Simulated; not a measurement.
# EuF2: what the fields show

The calculation's input:

```
crystal:
  lattice:
    - [2.1148112514, 1.2209868452, 3.4584639786]
    - [-2.1148112514, 1.2209868452, 3.4584639786]
    - [0.0, -2.4419736907, 3.4584639785]
  atoms:
    - { symbol: Eu, position: [0.0, 0.0, 0.0], spin: 7.47 }
    - { symbol: F, position: [0.249889381, 0.249889381, 0.249889381] }
    - { symbol: F, position: [0.750110619, 0.750110619, 0.750110619] }
basis:
  ecutwfc: 420
  ecutrho_ratio: 4
kpoints:
  mp_grid: { grid: [8, 8, 8] }
hamiltonian:
  xc: pbe
  hubbard:
    sites:
      - { species: Eu, l: f, u_eff: 6.0, starting_ns: start.occupation_matrices }
    ns_hold: { iters: 6 }
scf:
  occupations: { method: gaussian, width: 0.05 }
  lower_state_search: "off"
output:
  forces: true
  stress: true
  eigenvalues: true
  populations: true
  write_density: true
  write_potential: true
  elf: true
  volumetric_format: npy
magnetization:
  spin_polarized: true
relax:
  f_tol: 0.01
  max_steps: 40
  cell: { stress_tol: 0.1, fix: [volume] }
```

Run with:

```sh
dft run input.yaml --threads 2 --pin off --max-ram 2662MiB --backend cpu --events-out ev --progress --plain --runs-dir out
```

Below, planes, directions and counts refer to the conventional cell (a = 5.98 Å, b = 5.98 Å, c = 5.98 Å, α = 89.94°, β = 89.94°, γ = 89.94°).

Space group Fm-3m (the symbol depends on the tolerance); started from the CdCl2 prototype, which need not be the ambient phase; changed on purpose from its base cell (volume × 1.040); computed pressure about −2 GPa in this cell; Hubbard U of 6 eV on Eu f only; spin-polarised.

These are results of DFT PBE+U, scalar-relativistic, plane waves, PAW, not measurements.

The density is the valence pseudo-density of a PAW calculation; it isn't the true density close to the nuclei.

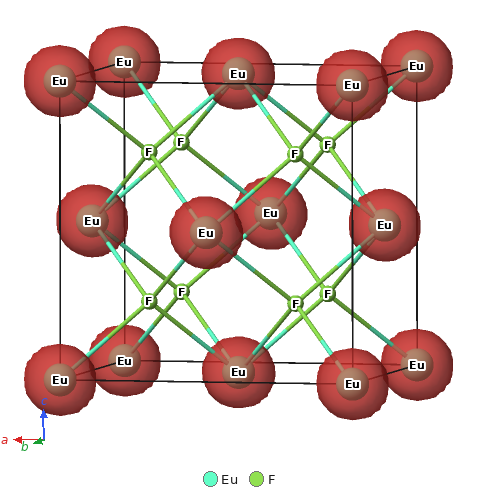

Figure 1. Isosurface of the spin density at +0.8 e/Å³ (red), seen at an oblique angle. Sticks mark near contacts.

Where is the spin, and how is it ordered?

Answer. The largest spin moments sit on Eu: +6.8 μB (×4) in one cell of 12 atoms: parallel main moments, as the calculation's own cell holds one site of this kind. The cell of the calculation (3 atoms) carries 7.0 μB of net spin moment.

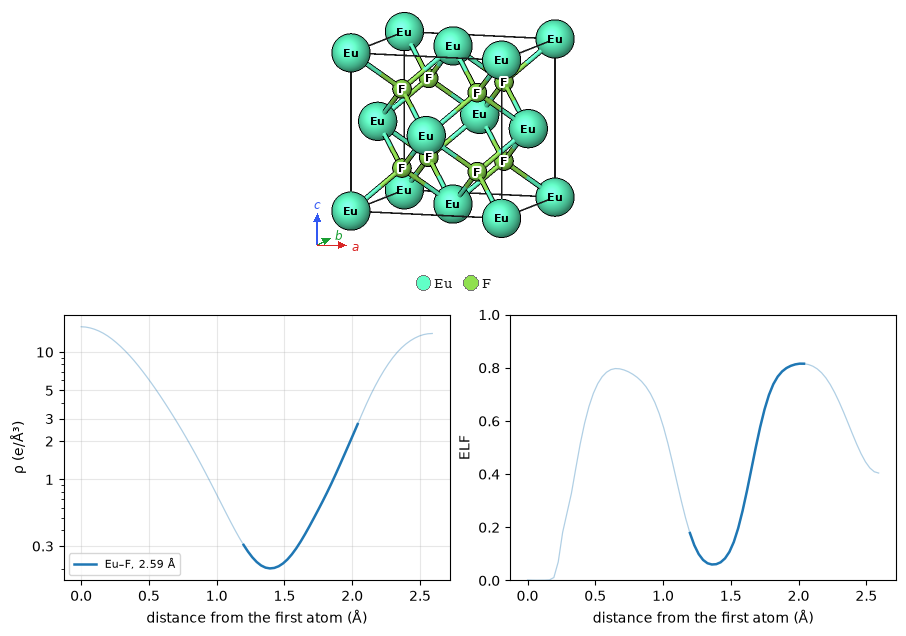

Figure 2. Valence charge density (pseudo) and electron localisation function along straight lines between neighbouring atoms. Thin, pale parts lie inside the atomic spheres. The structure is drawn too.

What can be read from the curves?

Answer. Eu–F (2.59 Å): ρ at the midpoint is about 0.23 e/Å³; the ELF is about 0.10 at the midpoint (no shared electron pair shows on this line).

Does the calculation give a band gap?

Answer. It is gapped, with a Kohn–Sham gap of 2.6 eV at the computed k-points, an upper bound to the gap of this method.

Timing: the PBE+U fixed-volume relaxation behind this (3 atoms in its input) took 18 s on 2 threads of Arm Neoverse V1, with a peak memory of 0.5 GiB. The host was shared, and the program was a development build.
